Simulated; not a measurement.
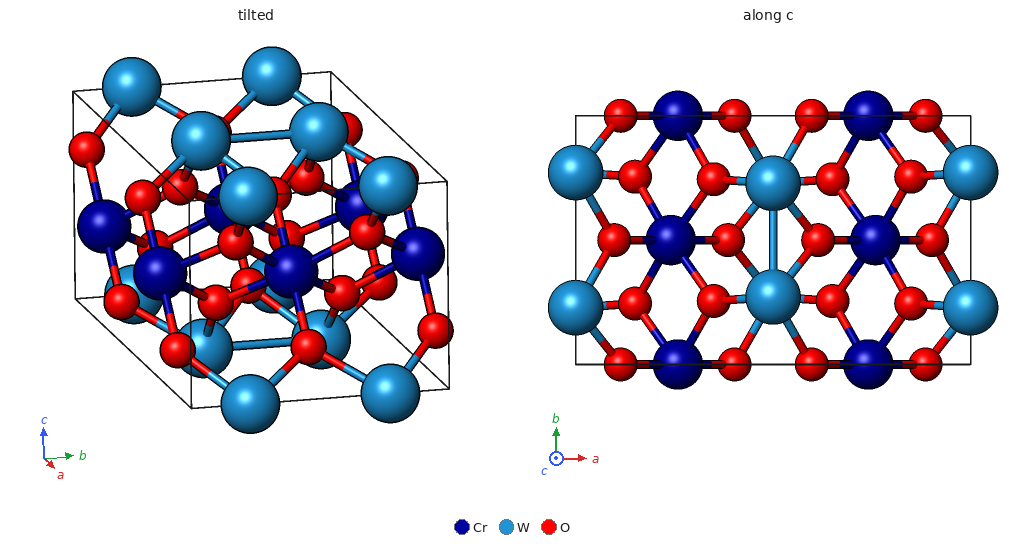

Drawn in the ball-and-stick manner and seen slightly off an axis and along the c axis. The edges of the conventional unit cell are marked. Cell: a = 9.12 Å, b = 5.74 Å, c = 4.57 Å, α = 90.00°, β = 92.29°, γ = 90.00°.

Shown is a generated cell, made by putting these elements into a known structure type (the compound may or may not exist in this form), as it stood before any relaxation. The program was used for an electronic-structure calculation on it.

Q: Characterise what is shown.

A: Formula: CrWO$_{4}$. The space group is C2/m (No. 12); the lattice is base-centred monoclinic. The cell has 24 atoms, namely 4 Cr, 4 W, 16 O. About every Cr there are six O in a distorted octahedral arrangement at about 1.9 Å. The W atoms are each bonded to six O and one W (about 1.9 to 2.0 Å to O, 2.6 Å to W). O takes three kinds of site: 8j with two Cr and one W (about 1.9 Å to Cr, 1.9 Å to W); 4i with two W and one Cr (about 2.0 Å to W, 1.9 Å to Cr); 4i with two W and one Cr (about 2.0 Å to W, 1.9 Å to Cr). Some metal-metal contacts may not be counted. The bonds build a three-dimensional framework.

Theory: DFT, PAW plane waves, PBE+U. Numerical settings: E_cut = 420 eV, k-points about 0.34 Å⁻¹ apart, cold smearing of 0.045 eV, U_eff = 2.02 eV on Cr d, collinear spins.

Q: Which atoms carry magnetic moments in this run, and how do they order?

A: The state reached is antiferromagnetic. Sizes: Cr 2.2 μB; net moment 0.0 μB in the run's cell of 12 atoms.

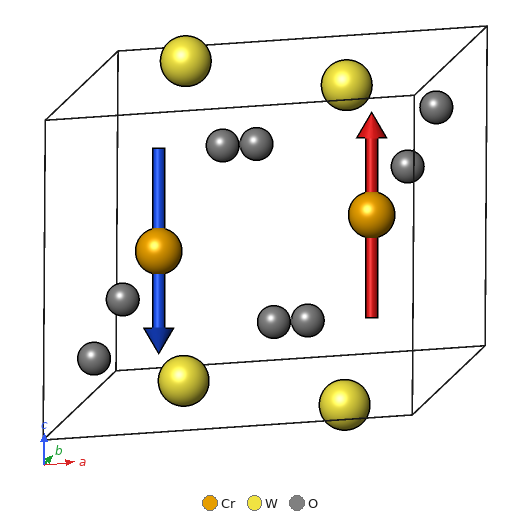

Site moments above 0.25 μB as arrows, small induced ones on non-metal atoms left out (red along the largest or up, blue against, purple across). The run's cell of 12 atoms is drawn, so axes and origin can differ from the first picture.

Q: Is it conducting or gapped at this level?

A: A semiconductor at this level, with a gap of 0.92 eV on the k-mesh.

Q: State the Bader charges by element.

A: Cr +1.87 e; W +2.63 e; O -1.15 to -1.09 e.

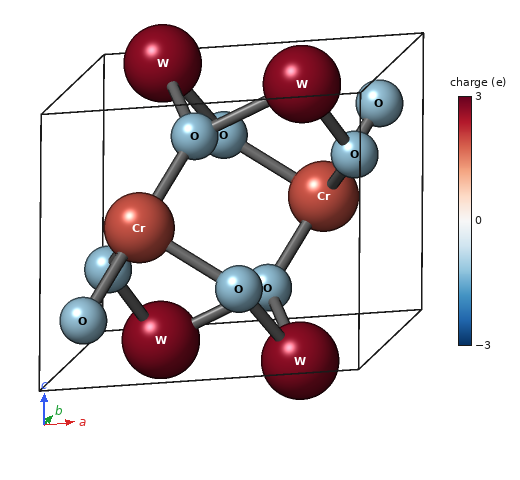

The atoms coloured by those charges. The run's cell of 12 atoms is drawn, so axes and origin can differ from the first picture.

Q: Is this an equilibrium geometry for the method given?

A: No. The largest force is 1.20 eV/Å, on O. The pressure is 19.4 GPa, so the cell would expand.

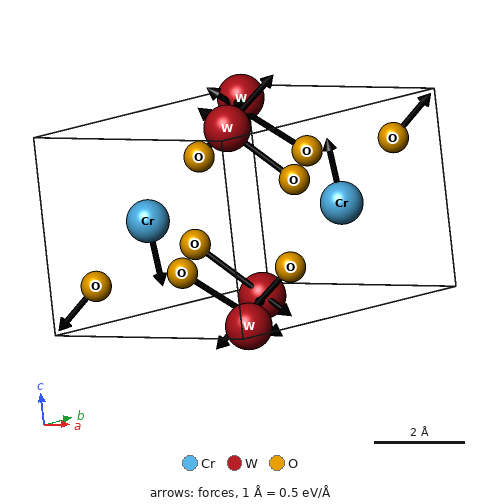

The forces as arrows. The run's cell of 12 atoms is drawn, so axes and origin can differ from the first picture.

Time and hardware: the run behind this (12 atoms in its input) took 96 s (wall time) on 2 threads of Intel Xeon Platinum 8559C (Emerald Rapids). Launch command: `dft run input.yaml --threads 2 --pin off --max-ram 5120MiB --backend cpu --events-out ev --progress --plain --runs-dir out`. The host was shared with other jobs. The program was a development build.
